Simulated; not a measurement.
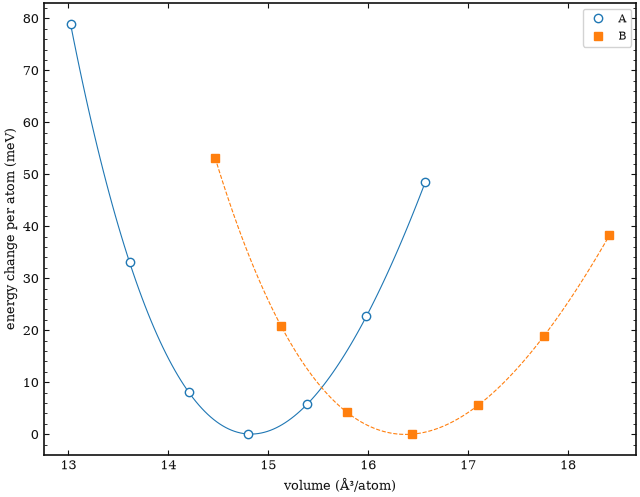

The figure compares two calculations of the energy against volume, each curve from its own zero. The first is for Si, space group Im-3m (No. 229).

The cell holds 1 atom.

How it was computed, with an electronic-structure code: plane-wave DFT, scalar-relativistic PAW made under PBE with cores redone for the functional, no dispersion; the given relaxed cell is scaled uniformly, energy at zero smearing counts from the unscaled cell, pressure at the given Fermi-Dirac smearing is positive in compression. Level: RPBE, no spin polarisation.

wave cutoff 420 eV; smearing width 0.1 eV; k mesh 16×16×16.

In the second, the level changes from RPBE to BLYP, each curve being scaled from that level's own relaxed cell.

Which of A and B is the second calculation, and what did the change do?

Answer. B. The equilibrium volume rises from 14.83 to 16.37 Å³/atom (+10 %) and the bulk modulus falls from 91.8 to 60.5 GPa (−34 %).

V0 and the bulk modulus come from third-order Birch–Murnaghan fits.

Wall-clock times: RPBE equation of state (7 runs), 0.39 to 0.56 s each on 2 threads of AMD EPYC 9R45 (Zen 5); BLYP equation of state (7 runs), 0.7 to 1.1 s each on 2 threads of AMD EPYC 7R43 (Zen 3). This isn't a like-for-like benchmark. The hosts were shared, and the program was a development build.
